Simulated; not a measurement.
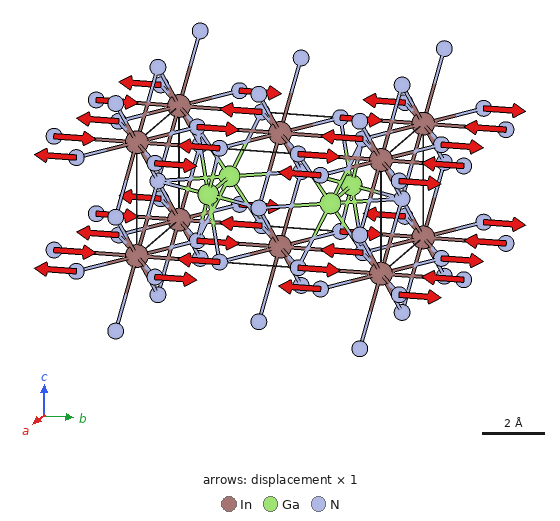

A relaxation of a crystal of InGa2N3 (built on the LaAl2Cu3-65 type type). The starting structure is drawn; red arrows show the displacements (the part carried along by the change of the cell is left out), at their true length.

The picture is a ball-and-stick view of the conventional cell (2 times the calculation's cell), seen slightly off an axis. Lengths and directions refer to the drawn axes.

Level of theory: DFT, PBEsol, plane waves, PAW.

The input:
```yaml
crystal:
  lattice:
    - [2.46291715, -4.13624321, 0.0]
    - [2.46291715, 4.13624321, 0.0]
    - [0.0, 0.0, 3.82163189]
  atoms:
    - { symbol: In, position: [0.0, 0.0, 0.0] }
    - { symbol: Ga, position: [0.5, 0.0, 0.5] }
    - { symbol: Ga, position: [0.0, 0.5, 0.5] }
    - { symbol: "N", position: [0.6610917, 0.3389083, 0.0] }
    - { symbol: "N", position: [0.3389083, 0.6610917, 0.0] }
    - { symbol: "N", position: [0.5, 0.5, 0.5] }
kpoints:
  mp_grid: { grid: [6, 6, 6] }
hamiltonian:
  xc: pbesol
scf:
  occupations: { method: fermi_dirac, width: 0.03 }
relax:
  f_tol: 0.01
  cell: {}
  max_steps: 120
output:
  write_density: true
  write_potential: true
  elf: true
  volumetric_format: npy
```

Launched with:
```bash
dft run input.yaml --threads 2 --pin off --max-ram 2211MiB --backend cpu --events-out ev --progress --plain --runs-dir out
```

Question: What happened in the run?

Answer: The largest moves relative to the cell, 1.45 Å, are those of N4 and N5. N4 goes along −b. Ga and In stay in place. Cell: a 4.926 → 5.136 Å (+4.3 %), b 8.272 → 10.579 Å (+27.9 %), c 3.822 → 2.905 Å (−24.0 %). Volume +1.3 %. Near-neighbour distances that change, for instance: In1–N4 2.800 → 4.065 Å, In1–In1 3.822 → 2.905 Å, In1–N4 (another image) 2.804 → 2.138 Å, Ga2–N6 2.407 → 2.940 Å. Among the angles between lasting bonds that change: Ga2–N4–Ga3 62.0° → 79.7°, Ga2–N4–Ga2 106.2° → 92.9°, N4–Ga3–N5 73.8° → 87.1°. The space group stays Cmmm (No. 65). After 19 accepted moves (23 points after the start) the energy has fallen by 738 meV per atom. Largest force component: 0.013 eV/Å at the start, 0.00076 eV/Å at the end. The pressure goes from −8.11 to 0.00 GPa. The SCF was repeated 4 times at an unchanged geometry on a basis and grid sized afresh for the cell, which shifted the energy by 26.1 meV per atom at most.

Cost: the PBEsol relaxation behind this (6 atoms in its input) needed 4.3 min on 2 threads of Intel Xeon at 2.5 GHz (Skylake/Cascade Lake), with a peak memory of 0.5 GiB. The host was shared with other jobs. The program was a development build.
